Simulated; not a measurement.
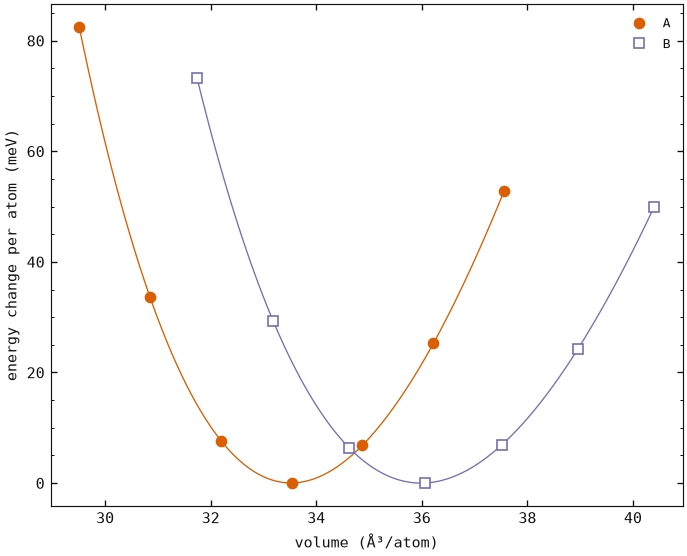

The figure compares two calculations of the energy against volume, each curve from its own zero. The first is for Te, space group P6_3/mmc (No. 194).

The cell holds 4 atoms.

How it was computed, with an electronic-structure code: plane-wave DFT, scalar-relativistic PAW made under PBE with cores redone for the functional, no dispersion; the given relaxed cell is scaled uniformly, energy at zero smearing counts from the unscaled cell, pressure at the given Fermi-Dirac smearing is positive in compression. Level: RPBE, no spin polarisation.

wave cutoff 420 eV; smearing width 0.1 eV; k mesh 10×10×5.

In the second, the level changes from RPBE to BLYP, each curve being scaled from that level's own relaxed cell. The second calculation uses k mesh 9×9×5.

Question: Which of A and B is the second calculation, and what did the change do?

Answer: B. The equilibrium volume rises from 33.52 to 35.99 Å³/atom (+7.4 %) and the bulk modulus falls from 43.2 to 36.9 GPa (−15 %).

V0 and the bulk modulus come from third-order Birch–Murnaghan fits.

Wall-clock times with 4 atoms in the input: BLYP equation of state (7 runs), 3.7 to 7.4 s each on 2 threads of Arm Neoverse V2; RPBE equation of state (7 runs), 4.3 to 7.5 s each on 2 threads of Arm Neoverse V1. Each time covers all that its run computed. The hosts were shared with other jobs. The program was a development build.
